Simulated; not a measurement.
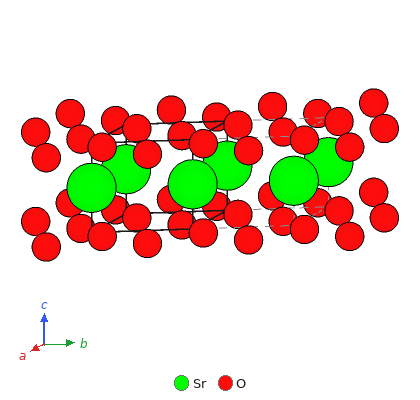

SrO2, space group P-3m1 (No. 164), a = 3.837 Å, b = 3.837 Å, c = 3.396 Å, α = 90.00°, β = 90.00°, γ = 120.00°. Geometry: the structure of a calculation's input, shown in its standard cell. It was generated, so it need not be a known form of this composition. Forms under 0.4 % of the area are left out.

> Estimate the growth shape by the BFDH rule (face distance proportional to 1/d, absences counted).

The forms computed, by share of the surface:

| form | faces | d (Å) | share of area (%) |
| --- | --- | --- | --- |
| {100} | 6 | 3.323 | 66.2 |
| {001} | 2 | 3.396 | 33.8 |

The crystal is roughly equant (blocky). Widths along a, b and c stand as 1.00 : 1.00 : 0.85.

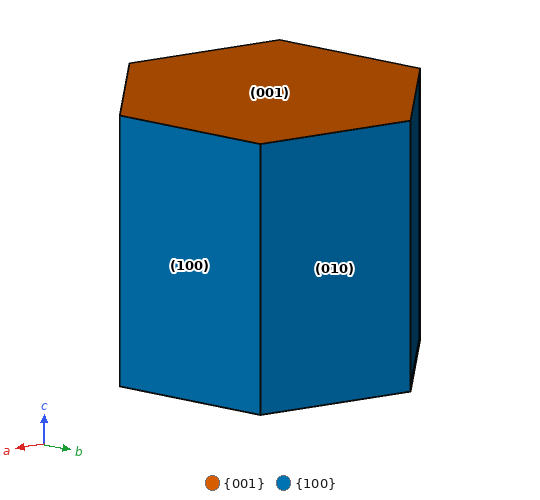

The computed shape, faces indexed. The rule is geometric and ignores bonding and growth conditions.

The calculation behind this (3 atoms in its input, 3 SCF iterations) took 60 s on one thread of Intel Xeon Platinum 8488C (Sapphire Rapids), with a peak memory of 0.55 GiB. The host was shared, so the time is rough. The program was a development build.
